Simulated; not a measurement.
# AlCrO₃: geometry relaxation (part 2 of 3)

Continued. System: AlCrO₃ (P1, 10 atoms in the cell). Method: DFT PBE, scalar-relativistic, plane waves, PAW, spin-polarised; cutoff 420 eV, 10×8×4 k-mesh, Gaussian smearing of 0.02 eV, collinear spins. The structure was made by a generator, so it may or may not be a known phase.

Geometry of the input (Å; fractional positions):
```
3.0567  0.0000  0.0000
0.0034  3.8666  0.0000
0.2598  0.0873  8.7717
Al 0.2834  0.2196  0.1251
Al 0.7579  0.4994  0.4086
Cr 0.2378  0.2481  0.7192
Cr 0.7391  0.7423  0.9081
O  0.7462  0.2554  0.5898
O  0.6565  0.2420  0.9144
O  0.2585  0.6994  0.3998
O  0.7718  0.2476  0.2281
O  0.2357  0.7439  0.0569
O  0.2445  0.7456  0.7617
```

Log, continued
```
relax step   5: F+E_penalty+E_count = -11243.26709705 eV  Δ(F+E_penalty+E_count) = -8.093e-6 eV  max|allowed force component| = 6.019e-3 eV/Å  Δτ_max = 0.0010 Å  P = -0.009 GPa  Ω = 103.824 Å³  energy of the carried Pulay correction = -6.817e-4 eV  (6 SCF iters, dr2 threshold 2.16e-8 eV, accepted)
Initial wavefunctions: pseudopotential atomic-orbital guess (no wavefunctions were taken with the density)
iter 1 solved again at ethr=5.77e-8 eV; its pass at ethr=3.10e-3 eV (dr2=4.04e-5 eV) is discarded
SCF iter   1: F=—  HF=-11243.267703 eV  |F-HF|=—  |Δ(HF+E_count)|=         —  Δρ=3.94e-5 (↑3.75e-5 ↓3.94e-5)  dr2=1.46e-7  dr2_m=9.01e-8  M=0.000 μB ∫|m|=5.945 μB  β_m=0.65  ethr=5.77e-8  ⟨swp⟩=3.6  Hψ=110318  notcnv=0
spin=Collinear: Resta preconditioning applied to the charge; magnetization (m = ρ↑ − ρ↓) channel mixes plain (no charge-response kernel on spin).
SCF iter   2: F=—  HF=-11243.267768 eV  |F-HF|=—  |Δ(HF+E_count)|=   6.50e-5  Δρ=1.41e-5 (↑1.34e-5 ↓1.41e-5)  dr2=2.15e-8  dr2_m=1.10e-8  M=0.000 μB ∫|m|=5.945 μB  β_m=0.63  ethr=2.09e-10  ⟨swp⟩=2.0  Hψ=22943  notcnv=0
SCF iter   3: F=—  HF=-11243.267778 eV  |F-HF|=—  |Δ(HF+E_count)|=   1.00e-5  Δρ=1.34e-6 (↑1.29e-6 ↓1.34e-6)  dr2=1.80e-9  dr2_m=6.04e-11  M=0.000 μB ∫|m|=5.945 μB  β_m=0.59  ethr=3.07e-11  ⟨swp⟩=2.0  Hψ=22162  notcnv=0
SCF iter   4: F=—  HF=-11243.267778 eV  |F-HF|=—  |Δ(HF+E_count)|=   4.56e-8  Δρ=2.39e-7 (↑2.39e-7 ↓2.36e-7)  dr2=1.87e-10  dr2_m=8.13e-12  M=0.000 μB ∫|m|=5.945 μB  β_m=0.63  ethr=2.57e-12  ⟨swp⟩=2.0  Hψ=24769  notcnv=0
SCF iter   5: F=—  HF=-11243.267778 eV  |F-HF|=—  |Δ(HF+E_count)|=  2.84e-10  Δρ=1.26e-7 (↑1.25e-7 ↓1.26e-7)  dr2=8.44e-11  dr2_m=3.45e-12  M=0.000 μB ∫|m|=5.945 μB  β_m=0.81  ethr=1.00e-12  ⟨swp⟩=1.0  Hψ=15744  notcnv=0
SCF iter   6: F=-11243.267778 eV  HF=-11243.267778 eV  |F-HF|=2.18e-11  |Δ(HF+E_count)|=  7.28e-11  Δρ=8.87e-8 (↑8.87e-8 ↓8.32e-8)  dr2=3.48e-11  dr2_m=1.86e-13  M=0.000 μB ∫|m|=5.945 μB  ethr=1.00e-12  ⟨swp⟩=4.6  Hψ=62874  notcnv=0
SCF 6 converged in 6 iterations: F = -11243.267778 eV  dr2 = 3.48e-11
relax step   6: F+E_penalty+E_count = -11243.26777762 eV  Δ(F+E_penalty+E_count) = -6.806e-4 eV  max|allowed force component| = 6.031e-3 eV/Å  Δτ_max = 0.0000 Å  P = +0.003 GPa  Ω = 103.824 Å³  stress off target by 1.68e-2 GPa  SCF on the basis re-selected at this cell (its energy is not comparable with the rows above)  (6 SCF iters)
```

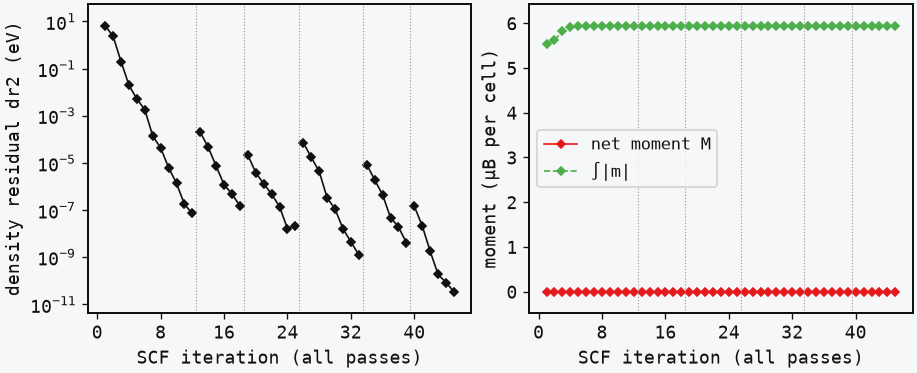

Convergence of the self-consistent field: density residual dr2 and magnetic moment against the SCF iteration. The dotted lines part the SCF passes of the relaxation: geometry steps, rejected trials and re-solves on a re-selected basis. The 6 passes take 6 to 12 iterations each, 45 in all. The net moment stays at 0.0 μB per cell.

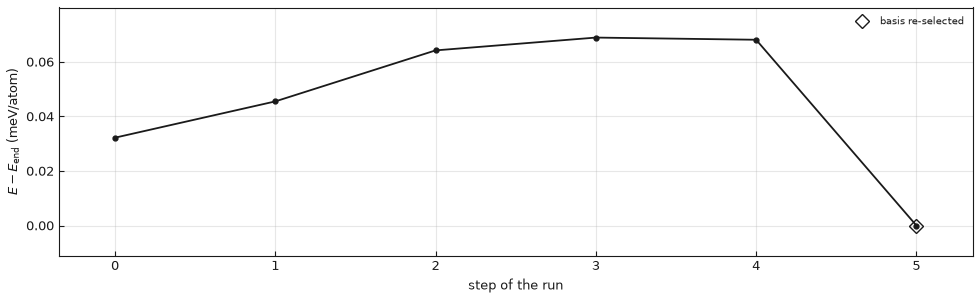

Progress of the relaxation, step by step (the first geometry is step 0 here and step 1 in the log). The atom that moves furthest relative to the cell is O7 (0.010 Å). By element the largest moves are O 0.010 Å, Al 0.007 Å, Cr 0.003 Å. Over 4 geometry steps the energy rises by next to nothing (0.0 meV per atom). Largest force component: 0.034 eV/Å at the start, 0.006 eV/Å at the end. The pressure goes from 0.25 to 0.00 GPa. A last SCF at the same geometry on a re-selected plane-wave basis shifts the energy by −0.1 meV per atom. (Atoms are counted from 1 in the order of the input.)

```
basis re-selected at this cell: Δ(F+E_penalty+E_count) = -6.806e-4 eV, ΔP = +0.012 GPa vs the last step (what re-selecting the basis moved, of the pressure what is left beyond the Pulay correction that the steps carried, after the strain that the cell walked since its last selection, with what the two solves' SCF thresholds leave and, on support functions, any second-order correction that the steps lacked; it is no measure of the basis error at this ecutwfc). This SCF's stress stands 1.68e-2 GPa from its target on what of the cell is left free (relax.cell.stress_tol is 5.00e-2 GPa) and its largest allowed force component is 6.03e-3 eV/Å (relax.f_tol is 1.00e-2 eV/Å): within both
SCF converged after 6 iterations
Magnetization: 0.0000 μB (35.0000 up, 35.0000 down)
Absolute magnetization: 5.9595 μB (∫|ρ↑−ρ↓|, with the PAW one-centre terms)
Spin contamination: 2.8969 ħ² per cell (⟨S²⟩ above its minimum at these occupations)
Per-site moments (μB) at R_I (Å): [(-0.0028507584375579804, 0.7313371178568211), (0.0018358184885143825, 0.7068878541469685), (2.2471351056299333, 0.782721130530286), (-2.288436793938657, 0.8048854800156388), (0.027530226433048123, 0.7600867900473262), (-0.02953893711894431, 0.8048854800156388), (0.00014495543295982887, 0.7068878541469685), (-0.001651382626383082, 0.7313371178568211), (0.006905964577588896, 0.8043365333035505), (0.006051988921540119, 0.8106442891933545)]
Free energy (F): -11243.267778 eV
Harris-Foulkes:  -11243.267778 eV  (|F-HF|=2.18e-11)
Internal energy: -11243.267778 eV  (E = F + TS)
E sigma→0 (E₀):  -11243.267778 eV
Fermi energy:    9.676112 eV
--- Per-component energies (eV) ---
  E_band       = -557.388633
  E_kinetic    = 1789.233423
  E_local      = -7991.294825  (includes V_loc(G=0)·N_el)
  E_nonlocal   = 469.291294
  E_hartree    = 3428.779330
  E_xc         = -801.862444
  E_vxc        = -979.529770  (∫ρ·V_xc dr)
  E_paw        = -4276.835196  (= ΣΔE_a)
  E_vpaw       = -702.663610  (= ΣTr[D̂ρ^β])
  E_aug_tail   = 0.015797  (compensation charges beyond the density's cutoff)
  E_ewald      = -3860.595156
  E_smearing   = -0.000000  (= −TS)
  E_closure    = 0.000000  (closes the sum)
  Σ components = -11243.267778   (vs F -11243.267778, Δ=0.00e0)
--- Forces (eV/Å), atoms counted from 1 ---
  atom   1  Al    -0.00036286     0.00602982     0.00114430
  atom   2  Al    -0.00043240    -0.00590865     0.00114711
  atom   3  Cr     0.00229560     0.00132097    -0.00030840
  atom   4  Cr     0.00014667     0.00005672    -0.00064673
  atom   5  O     -0.00001173     0.00219361    -0.00197721
  atom   6  O     -0.00269034    -0.00131269    -0.00113883
  atom   7  O      0.00067235     0.00383130     0.00170156
  atom   8  O      0.00087443    -0.00317719    -0.00068182
  atom   9  O      0.00039136    -0.00305238     0.00022748
  atom  10  O     -0.00088369     0.00001090     0.00053227
  max |Σ_I F_I| component: 7.58e-6 eV/Å
--- Stress (GPa, compression-positive) ---
       -0.009277       0.002625      -0.001231
        0.002627       0.016539      -0.000099
       -0.001231      -0.000079       0.001869
  P = ⅓ Tr σ = 0.0030 GPa (0.030 kbar)
--- Band table (eV; the first three rows and the last of 328) ---
  k-point 0 ↑: bands = ["-64.0059", "-61.1465", "-35.3856", "-35.3530", "-35.3002", "-32.6279", "-32.5871", "-32.4772", "-11.3103", "-10.2409", "-9.9448", "-9.5589", "-9.1703", "-7.9639", "2.3186", "2.4487", "2.7072", "3.4543", "3.5865", "3.9780", "4.1113", "4.4870", "4.7302", "5.0700", "5.1894", "5.4324", "5.7089", "6.1593", "6.2680", "6.3524", "7.4027", "7.6519", "7.7877", "8.3916", "9.3721", "10.1813", "11.0240", "11.0776", "11.2170", "11.3275", "11.9250", "12.1669", "12.9531", "14.8318", "15.7537", "16.7366", "17.5714", "18.6828"]
  k-point 1 ↑: bands = ["-64.0059", "-61.1465", "-35.3856", "-35.3530", "-35.3002", "-32.6279", "-32.5871", "-32.4772", "-11.3031", "-10.2941", "-9.9174", "-9.4964", "-9.2123", "-7.9659", "2.2114", "2.3975", "2.9040", "3.4867", "3.5936", "3.9591", "4.0966", "4.5213", "4.6132", "5.1126", "5.1758", "5.4401", "5.7681", "6.1907", "6.2593", "6.3379", "7.3798", "7.5426", "7.7875", "8.3804", "9.3700", "10.2124", "11.0221", "11.0776", "11.2171", "11.3314", "11.9352", "12.3636", "12.9575", "14.3639", "16.2022", "16.7888", "17.4516", "18.5124"]
  k-point 2 ↑: bands = ["-64.0059", "-61.1465", "-35.3856", "-35.3530", "-35.3002", "-32.6279", "-32.5871", "-32.4772", "-11.2957", "-10.3380", "-9.8998", "-9.3989", "-9.2891", "-7.9678", "2.1272", "2.3911", "3.0038", "3.5344", "3.6752", "3.9127", "4.0784", "4.4305", "4.6035", "5.0843", "5.2870", "5.3432", "5.8922", "6.2235", "6.2589", "6.3030", "7.2979", "7.4790", "7.7872", "8.3706", "9.3682", "10.2414", "11.0197", "11.0775", "11.2171", "11.3343", "11.9452", "12.6149", "12.9735", "13.9508", "16.6455", "16.8132", "17.2462", "18.3711"]
  k-point 163 ↓: bands = ["-64.0076", "-61.1155", "-35.4599", "-35.4235", "-35.3163", "-32.7612", "-32.4773", "-32.4421", "-10.1113", "-9.6252", "-9.5970", "-9.5354", "-9.0620", "-7.7267", "0.6664", "1.7733", "2.0811", "2.5132", "3.0186", "3.1723", "3.5633", "4.0316", "4.1542", "4.4091", "4.6577", "4.7407", "4.9012", "5.3497", "6.2424", "6.8022", "7.2727", "7.6574", "8.3144", "8.5584", "8.7150", "10.8073", "11.3942", "11.4978", "11.7286", "11.9115", "12.5702", "13.0932", "16.1538", "17.0292", "17.2604", "17.6932", "18.5288", "18.9020"]
--- Relaxed structure (5 steps of the walk, 5 accepted, 1 SCFs on fresh bases) ---
  F+E_penalty+E_count = -11243.26777762 eV   max|allowed force component| = 6.031e-3 eV/Å   (the final SCF, on the basis selected at the relaxed cell)
  cell:  # Å, volume = 103.8240 Å³
    - [3.0570350627820098, 0.00021356913841107136, -0.0004773137496581107]
    - [0.003640750724562217, 3.8694109617261736, -0.002558538750730255]
    - [0.2584409228891906, 0.08160345475445195, 8.777031330997179]
  atoms:
    - { symbol: Al, position: [0.28319926121560135, 0.22100183961022377, 0.1245805965520414] }
    - { symbol: Al, position: [0.7578646314948749, 0.4991902666638886, 0.40873283092796914] }
    - { symbol: Cr, position: [0.2382437058110004, 0.2473435118499936, 0.7191052268117095] }
    - { symbol: Cr, position: [0.7390327573511909, 0.7422561025676049, 0.9080068109837224] }
    - { symbol: O, position: [0.7464453834956642, 0.2545431336248104, 0.5897689867416842] }
    - { symbol: O, position: [0.6565283325401502, 0.24206928016878143, 0.9145744279289963] }
    - { symbol: O, position: [0.2583308435783261, 0.6989028783485841, 0.4009553841994012] }
    - { symbol: O, position: [0.7716784957197688, 0.24848027048964355, 0.22775689038818223] }
    - { symbol: O, position: [0.23554467497735265, 0.7443574537653838, 0.056758034376413] }
    - { symbol: O, position: [0.2445318737160705, 0.7451552729110871, 0.7614607611898797] }
--- Löwdin populations: 10 sites ---
  site symbol       q [e]    m [muB]
     0     Al      1.7348    -0.0261
     1     Al      1.6822     0.0140
     2     Cr     12.7733     2.7455
     3     Cr     12.8164    -2.7573
     4      O      6.6849     0.0411
     5      O      6.7515    -0.0378
     6      O      6.8789     0.0003
     7      O      6.8331    -0.0015
     8      O      6.7283     0.0036
     9      O      6.7035     0.0115
  spilling = 0.005901 (of n_electrons = 70.000000)
```

Trajectory as extended XYZ (Å, eV, eV/Å), 6 frames, from step=1 to step=6
```
10
Lattice="3.0567 0.0000 0.0000 0.0034 3.8666 0.0000 0.2598 0.0873 8.7717" Properties=species:S:1:pos:R:3:forces:R:3 step=1 energy=-11243.26746 pressure_GPa=0.25
Al    0.8996    0.8600    1.0974   -0.0087   0.0076   0.0011
Al    2.4245    1.9667    3.5844    0.0009   0.0143  -0.0225
Cr    0.9146    1.0221    6.3090    0.0025  -0.0110   0.0130
Cr    2.4977    2.9495    7.9652    0.0005  -0.0080   0.0199
O     2.4350    1.0390    5.1735   -0.0009  -0.0024   0.0006
O     2.2451    1.0156    8.0209    0.0003   0.0049  -0.0007
O     0.8964    2.7394    3.5073   -0.0020  -0.0004   0.0338
O     2.4191    0.9773    2.0007    0.0068  -0.0063  -0.0135
O     0.7378    2.8813    0.4989   -0.0063  -0.0048   0.0013
O     0.9476    2.9495    6.6811    0.0069   0.0061  -0.0329
10
Lattice="3.0571 0.0002 -0.0001 0.0036 3.8680 -0.0023 0.2596 0.0821 8.7741" Properties=species:S:1:pos:R:3:forces:R:3 step=2 energy=-11243.26732 pressure_GPa=0.10
Al    0.8995    0.8622    1.0957   -0.0058   0.0083  -0.0180
Al    2.4247    1.9651    3.5860    0.0005   0.0158  -0.0041
Cr    0.9149    1.0164    6.3093    0.0024  -0.0063  -0.0047
Cr    2.4980    2.9456    7.9644   -0.0003  -0.0039   0.0051
O     2.4354    1.0337    5.1734   -0.0012  -0.0046   0.0131
O     2.2454    1.0111    8.0213    0.0003   0.0035   0.0056
O     0.8963    2.7381    3.5157   -0.0008  -0.0048  -0.0018
O     2.4193    0.9800    1.9988    0.0046  -0.0072   0.0015
O     0.7380    2.8838    0.4959   -0.0036  -0.0057   0.0100
O     0.9479    2.9448    6.6791    0.0039   0.0049  -0.0067
10
Lattice="3.0573 0.0002 -0.0002 0.0036 3.8690 -0.0020 0.2591 0.0829 8.7757" Properties=species:S:1:pos:R:3:forces:R:3 step=3 energy=-11243.26714 pressure_GPa=0.01
Al    0.8992    0.8629    1.0953   -0.0032   0.0071  -0.0120
Al    2.4245    1.9656    3.5862    0.0002   0.0117  -0.0038
Cr    0.9149    1.0173    6.3106    0.0024  -0.0031  -0.0058
Cr    2.4978    2.9472    7.9664   -0.0010  -0.0009   0.0022
O     2.4354    1.0349    5.1746   -0.0008  -0.0037   0.0105
O     2.2453    1.0124    8.0231   -0.0003   0.0016   0.0054
O     0.8961    2.7384    3.5160   -0.0002  -0.0052   0.0000
O     2.4192    0.9801    1.9987    0.0031  -0.0040   0.0030
O     0.7379    2.8848    0.4968   -0.0010  -0.0068  -0.0004
O     0.9478    2.9464    6.6806    0.0008   0.0033   0.0010
10
Lattice="3.0570 0.0001 -0.0003 0.0035 3.8692 -0.0028 0.2590 0.0810 8.7775" Properties=species:S:1:pos:R:3:forces:R:3 step=4 energy=-11243.26709 pressure_GPa=-0.00
Al    0.8986    0.8652    1.0921    0.0103   0.0098   0.0130
Al    2.4247    1.9650    3.5869   -0.0009  -0.0118  -0.0186
Cr    0.9153    1.0151    6.3109    0.0029   0.0016   0.0022
Cr    2.4968    2.9456    7.9675    0.0002  -0.0015   0.0048
O     2.4355    1.0326    5.1756    0.0007  -0.0012   0.0055
O     2.2447    1.0108    8.0272   -0.0045  -0.0009  -0.0063
O     0.8964    2.7367    3.5181   -0.0002   0.0075   0.0034
O     2.4191    0.9800    1.9980   -0.0104   0.0011   0.0019
O     0.7370    2.8848    0.4958    0.0017  -0.0049  -0.0038
O     0.9473    2.9447    6.6815    0.0002   0.0003  -0.0020
10
Lattice="3.0570 0.0002 -0.0005 0.0036 3.8694 -0.0026 0.2584 0.0816 8.7770" Properties=species:S:1:pos:R:3:forces:R:3 step=5 energy=-11243.26710 pressure_GPa=-0.01
Al    0.8988    0.8654    1.0927   -0.0004   0.0060   0.0012
Al    2.4243    1.9651    3.5858   -0.0004  -0.0059   0.0012
Cr    0.9151    1.0158    6.3109    0.0023   0.0013  -0.0003
Cr    2.4966    2.9463    7.9674    0.0001   0.0001  -0.0006
O     2.4353    1.0332    5.1754    0.0000   0.0022  -0.0020
O     2.2443    1.0114    8.0263   -0.0027  -0.0013  -0.0011
O     0.8959    2.7371    3.5173    0.0007   0.0039   0.0017
O     2.4188    0.9802    1.9980    0.0009  -0.0032  -0.0007
O     0.7374    2.8849    0.4961    0.0004  -0.0031   0.0002
O     0.9470    2.9455    6.6813   -0.0009   0.0000   0.0005
10
Lattice="3.0570 0.0002 -0.0005 0.0036 3.8694 -0.0026 0.2584 0.0816 8.7770" Properties=species:S:1:pos:R:3:forces:R:3 step=6 energy=-11243.26778 pressure_GPa=0.00
Al    0.8988    0.8654    1.0927   -0.0004   0.0060   0.0011
Al    2.4243    1.9651    3.5858   -0.0004  -0.0059   0.0011
Cr    0.9151    1.0158    6.3109    0.0023   0.0013  -0.0003
Cr    2.4966    2.9463    7.9674    0.0001   0.0001  -0.0006
O     2.4353    1.0332    5.1754    0.0000   0.0022  -0.0020
O     2.2443    1.0114    8.0263   -0.0027  -0.0013  -0.0011
O     0.8959    2.7371    3.5173    0.0007   0.0038   0.0017
O     2.4188    0.9802    1.9980    0.0009  -0.0032  -0.0007
O     0.7374    2.8849    0.4961    0.0004  -0.0031   0.0002
O     0.9470    2.9455    6.6813   -0.0009   0.0000   0.0005
```

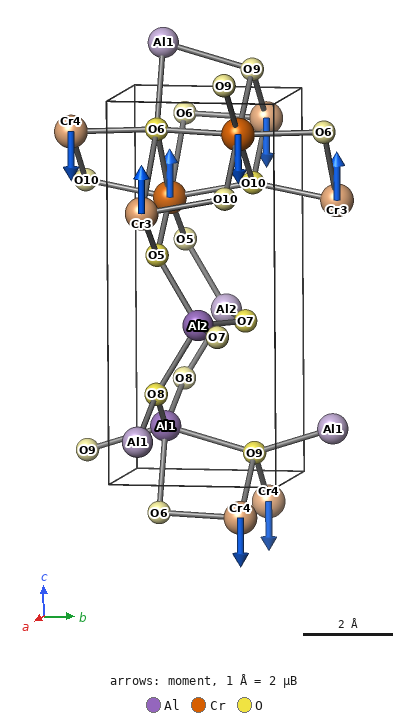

Magnetic moments of the sites as blue arrows (ball-and-stick view of the cell of the calculation, seen slightly off an axis; neighbours outside the cell are drawn fainter; atoms are numbered from 1 in the order of the input); small moments hardly show. The run is collinear, so the axis drawn is arbitrary. Site moments: Cr4 (−2.29 μB); Cr3 (2.25 μB). They are counted near the atoms and needn't add up to the moment of the cell.

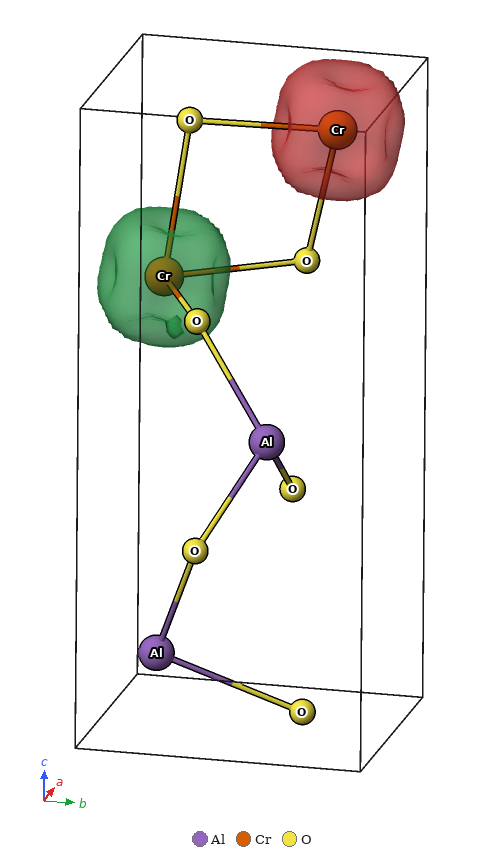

Isosurfaces of the magnetisation density (up minus down) at +0.2 (green) and −0.2 e/Å³ (red), seen at an oblique angle. Sticks mark near contacts. The outline is the cell set on symmetry axes of the magnetic structure. The cell of the calculation (10 atoms) carries 0.0 μB net. The fields are those of the smooth PAW valence density.

Time and hardware: the PBE cell relaxation behind this (10 atoms in its input) took 5.2 min (wall time) on 4 threads of Arm Neoverse V1, with a peak memory of 1.3 GiB. The command was `dft run input.yaml --threads 4 --pin off --max-ram 8192MiB --backend cpu --events-out ev --progress --plain --runs-dir out`. The host was shared, and the program was a development build.
